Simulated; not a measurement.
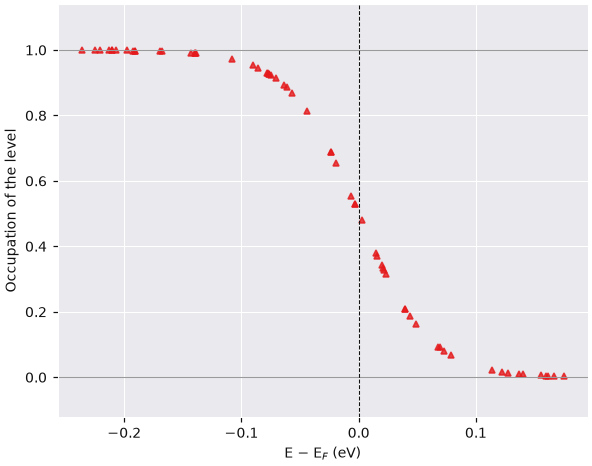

Occupations of the one-electron levels of the k mesh against their energy, from a run on GaCuSe2, space group R-3m (No. 166), 4 atoms in the cell, LiGaO2-166 type type, with the program.

Question: Which smearing scheme was used (Fermi-Dirac, Gaussian, Methfessel-Paxton or cold), and about what width?

Answer: Fermi-Dirac smearing with a width of 0.03 eV. The occupations stay between 0 and 1 and have long exponential tails; the slope at the Fermi level is 1/(4 × width).

Cost: the r2SCAN+rVV10 single point behind this took 59 s (wall time) on 2 threads of Intel Xeon at 2.5 GHz (Skylake/Cascade Lake). Shared host; development build.
